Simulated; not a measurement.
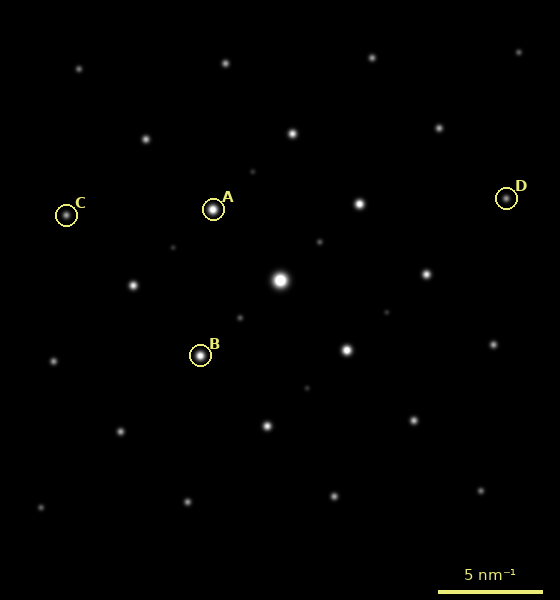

The pattern is a kinematic simulation for 80 kV electrons (no multiple scattering; isotropic B = 0.8 Å²). The zone axis points towards the electron source and the pattern is seen from the source side.

The sample is TbGe2, space group P6/mmm (No. 191), a = 4.27 Å, c = 3.77 Å (hexagonal axes). Structure: the end point of a relaxation at fixed volume with the program, DFT PBEsol, scalar-relativistic, plane waves, PAW; the starting structure was generated, so it need not be a known form of this composition.

Spot A is indexed -1 2 0 and spot B 0 0 2.

> What are the indices of the remaining marked spots?

C = 2A + B = -2 4 2 (d = 0.929 Å). D = −A − 2B = 1 -2 -4 (d = 0.863 Å).

> Which zone axis is this?

The cross product of A and B is parallel to [210]; every spot obeys hu + kv + lw = 0.

The PBEsol fixed-volume relaxation behind this (3 atoms in its input) took 44 s of wall time on 4 threads of Arm Neoverse N1, with a peak memory of 0.55 GiB. The host was shared with other jobs. The program was a development build.
